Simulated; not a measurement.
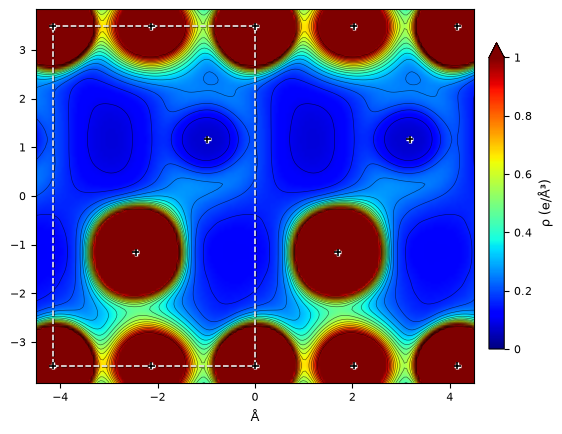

The valence pseudo-density on a plane through atoms (crosses mark nuclei in the plane).

Level of theory: DFT PBE, scalar-relativistic, plane waves, PAW.

Candidates:
A. Hf$_{2}$InC, a = 4.49 Å, b = 4.49 Å, c = 4.07 Å, α = 90.00°, β = 90.00°, γ = 90.00°. Space group P4/mmm; started from the CaFeO2_123 prototype, which need not be the ambient phase; computed without spin polarisation.
B. TaTiAlC, a = 4.02 Å, b = 4.02 Å, c = 4.15 Å, α = 90.00°, β = 90.00°, γ = 120.00°. Space group P3m1; started from the CaGaSiH_156 prototype, which need not be the ambient phase; computed without spin polarisation.

Q: Which system is this?

A: Candidate B: TaTiAlC on the (110) plane of the conventional cell, which holds Ti, Ta, Al and C. Ti–C (2.02 Å): the density is about 0.67 e/Å³ at the midpoint. Ta–C (2.34 Å): the density is about 0.47 e/Å³ at the midpoint.

Cost: of two timed runs behind this (PBE cell relaxation; inputs of 4 atoms), the shorter needed 1.9 min of wall time and the longer 2.2 min, on one thread of Arm Neoverse V1 or Arm Neoverse V2. The hosts were shared, and the program was a development build.
